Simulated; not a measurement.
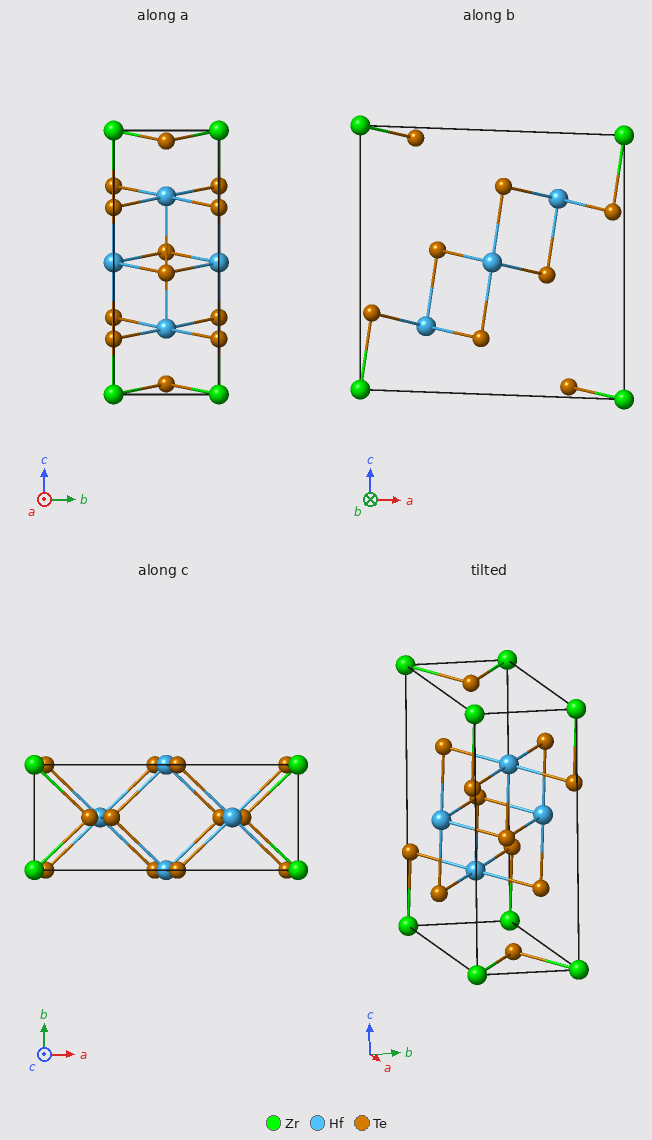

The image is a ball-and-stick drawing of a crystal, viewed along the a axis, along the b axis, along the c axis and slightly off an axis. The lines enclose the conventional unit cell; boundary atoms appear with their images.

Lattice parameters: a = 9.944 Å, b = 3.969 Å, c = 9.951 Å, α = 90.00°, β = 92.16°, γ = 90.00°. Put a along x and b in the xy plane.

Question: Reconstruct the structure as a POSCAR file, with free fractional coordinates to two decimals.

Answer:
```
Zr Hf Te
1.0
     9.944    0.000    0.000
     0.000    3.969    0.000
    -0.375    0.000    9.944
Zr Hf Te
1 3 8
Direct
  0.00 0.00 0.00
  0.25 0.50 0.25
  0.50 0.00 0.50
  0.75 0.50 0.75
  0.29 0.50 0.54
  0.54 0.00 0.79
  0.79 0.50 0.04
  0.04 0.00 0.2917
  0.96 0.00 0.7083
  0.21 0.50 0.96
  0.46 0.00 0.21
  0.71 0.50 0.46
```

It goes back to a structure type filled with these elements by a generator (whether the compound takes this form wasn't checked). Earlier steps of the study, as a rule a relaxation of our own, may have changed the cell and positions, so they can lie some per cent off the listed ones. An electronic-structure calculation with the program was run on it.

Cost: the PBEsol single point behind this (12 atoms in its input) took 4.5 min on 4 threads of Intel Xeon at 2.5 GHz (Skylake/Cascade Lake), with a peak memory of 4 GiB. Command: `dft run input.yaml --threads 4 --pin off --max-ram 8192MiB --backend cpu --events-out ev --progress --plain --runs-dir out`. The host was shared, and the program was a development build.
